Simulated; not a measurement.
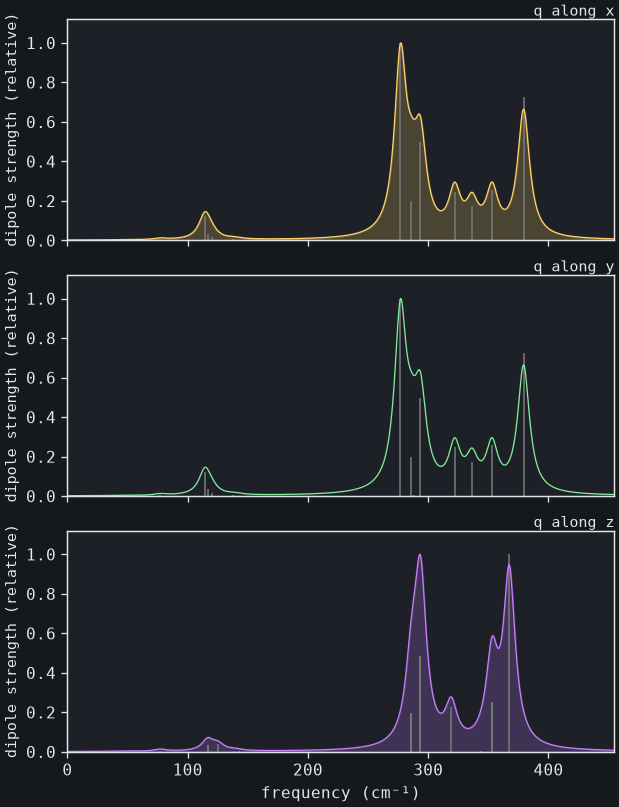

Plotted: polar optical modes, transverse and longitudinal, for each direction of approach to the zone centre. Lines are broadened by Lorentzians of 12 cm⁻¹ full width; each panel is scaled to its strongest line.

Method: optical phonons of an insulator on the approach to the zone centre along x, y and z with the field of polar modes, imaginary frequencies are negative; plane waves with PAW datasets. Level: PBE, no spin polarisation.

For which of these solids was it computed?
A. LiGaCl₄, P-42c (No. 112), 29.0 Å³/atom
B. AlH₃, P2_13 (No. 198), 9.1 Å³/atom
C. MgH₂, I4_1/amd (No. 141), 11.4 Å³/atom

A, LiGaCl₄: strongest line at 367.4, highest clear line at 379.3 cm⁻¹. The others give: MgH₂, strongest line at 1170.8, highest clear line at 1403.3 cm⁻¹; AlH₃, strongest line at 1671.5, highest clear line at 1814.9 cm⁻¹.

Timing: 3 timed runs behind this (PBE phonon) took 90 s to 35 min of wall time each, on one thread of Arm Neoverse V1. The hosts were shared with other jobs. The program was a development build.
